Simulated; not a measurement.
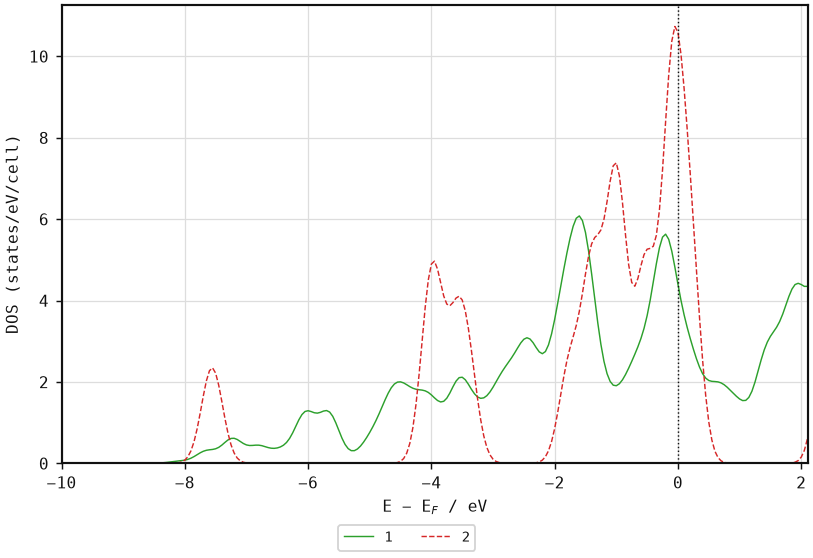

Densities of states of two runs on TiBe2, space group P4_2/mnm (No. 136), 6 atoms in the cell, each from its own Fermi level, built from the levels of each run's k mesh with Gaussians 0.4 eV wide, which blur the band edges.

Input of the base run:

```
crystal:
  lattice:
    - [4.6353399, 0.0, 0.0]
    - [0.0, 4.6353399, 0.0]
    - [0.0, 0.0, 3.13675672]
  atoms:
    - { symbol: Ti, position: [0.0, 0.0, 0.0] }
    - { symbol: Ti, position: [0.5, 0.5, 0.5] }
    - { symbol: Be, position: [0.3052, 0.3052, 0.0] }
    - { symbol: Be, position: [0.1948, 0.8052, 0.5] }
    - { symbol: Be, position: [0.6948, 0.6948, 0.0] }
    - { symbol: Be, position: [0.8052, 0.1948, 0.5] }
  symmetry: { tolerance: 0.0003 }
kpoints:
  mp_grid: { grid: [4, 4, 6], shift: [0, 0, 0] }
magnetization:
  spin_polarized: false
scf:
  occupations: { method: fermi_dirac }
hamiltonian:
  pseudopotentials: { kind: paw }
  xc: r2scan
basis:
  ecutwfc: 500
output:
  forces: true
  stress: true
  eigenvalues: true
```

Command:
```bash
dft run input.yaml --threads 1 --pin off --max-ram 2560MiB --backend cpu --events-out ev --progress --plain --runs-dir out
```

The second run changes kpoints.mp_grid.grid from [4, 4, 6] to [1, 1, 2] and magnetization from { spin_polarized: false } to the default (off starting moments).

**Which curve is the changed run?**

Curve 2. Both runs have no gap on their mesh. The coarser mesh has fewer levels, so its curve breaks up into taller, sparser peaks. The free energy rises by 234 meV an atom. The changed setting is too loose to trust, so the base run is the one to use.

On the base run: The structure was built from a prototype or by substitution, so it need not be a known phase. The atoms aren't at rest in this cell (largest force 0.4 eV/Å), so the relaxed material can differ.

Cost: of two timed runs behind this (inputs of 6 atoms), the shorter took 3.2 s of wall time and the longer 5.9 s, on one thread of Intel Xeon Platinum 8488C (Sapphire Rapids). The hosts were shared, so the times are rough. The program was a development build.
